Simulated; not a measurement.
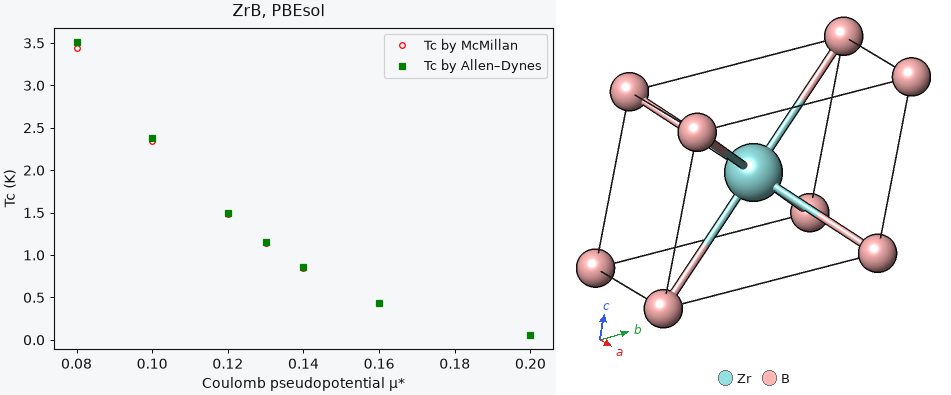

The picture above shows the Tc by McMillan and Tc by Allen–Dynes against Coulomb pseudopotential μ* for ZrB, space group Fm-3m (No. 225) (cell built by us, not taken from a database). The cell is drawn beside the plot.

Structure:
```
CELL_PARAMETERS angstrom
0.00000 2.43190 2.43190
2.43190 0.00000 2.43190
2.43190 2.43190 0.00000
ATOMIC_POSITIONS crystal
Zr 0.50000 0.50000 0.50000
B 0.00000 0.00000 0.00000
```

Method: plane-wave density functional theory, PAW datasets, Methfessel-Paxton smearing 0.2 eV: electron-phonon coupling from a displaced supercell and closed forms of the transition temperature against the Coulomb pseudopotential; spin fluctuations left out. Level: PBEsol, no spin polarisation.

PAW set soft_2; wave cutoff 420 eV; k mesh 12×12×12; supercell (2, 2, 2); fine mesh 24×24×24.

**What does the Tc by McMillan do across the range?**

It falls from 3.44 K at Coulomb pseudopotential μ* 0.08 to 0.06 K at 0.20.

**How does the Tc by Allen–Dynes vary with Coulomb pseudopotential μ*?**

It falls from 3.51 K at Coulomb pseudopotential μ* 0.08 to 0.06 K at 0.20.

**What does the calculation give for the electron-phonon coupling λ?**

0.425.

**What does the calculation give for the logarithmic mean phonon energy?**

34.6 meV.

**What does the calculation give for the density of states at the Fermi level, per spin,?**

0.571 1/eV/cell.

Caveats: not converged in the fine mesh; small supercell, couplings not converged in it.

The PBEsol phonon run behind this needed 28 s of wall time on 8 threads of Intel Xeon 6975P-C (Granite Rapids), with a peak memory of 1.8 GiB. Command: `dft run input.yaml --threads 8 --pin off --max-ram 15360MiB --backend cpu --events-out ev --progress --plain --runs-dir out`. The host was shared, so the time is rough. The program was a development build.
